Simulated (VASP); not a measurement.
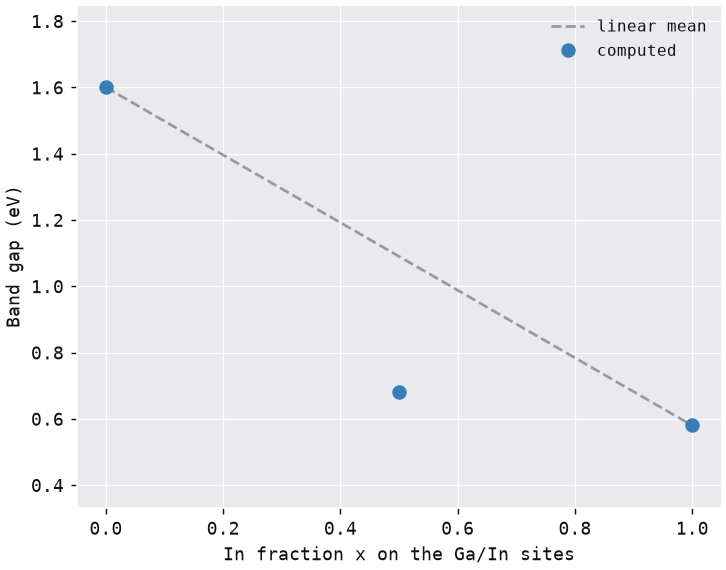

Band gap against composition for ordered alloys between GaP (x = 0) and InP (x = 1) on the zincblende lattice, each cell relaxed with r2SCAN. Gaps are the smallest over the k points computed, and direct or indirect in the zone of each ordered cell. VASP 6.6.1; PBE, VASP PAW recommended PBE set, no spin polarisation, no spin-orbit coupling.

> How large is the bowing?

With b = (linear mean − gap)/[x(1 − x)], the cells give 1.7 eV for InGaP2 (CuPt order).

```csv
cell,x,atoms,space group,volume (Å³/atom),gap (eV),kind
GaP,0.00,2,F-43m,20.24,1.60,indirect
InGaP2,0.50,4,R3m (CuPt order),22.98,0.68,direct
InP,1.00,2,F-43m,25.77,0.58,direct
```

The end compounds differ in kind (GaP indirect, InP direct), so a band edge changes place along the series and b mixes that crossover with true bowing. The end compounds differ by 8.4 % in lattice parameter (cube root of the volume). Small ordered cells aren't random alloys; their gaps depend on the ordering. LDA, GGA and most meta-GGA functionals understate gaps. InGaP2 and InP: spin-orbit coupling is left out, which matters for In. GaP: measured GaP has its conduction bottom near X; the order of its valleys hangs on the functional and the volume. InGaP2: the cell was built by a generator and needn't be a form met in nature.

One of the runs behind this, the PBE single point (4 atoms in its input), took 4.2 min of wall time on one MPI rank of Intel Xeon 6975P-C. Command: `mpirun -np 1 vasp_std`. The host was shared with other jobs.
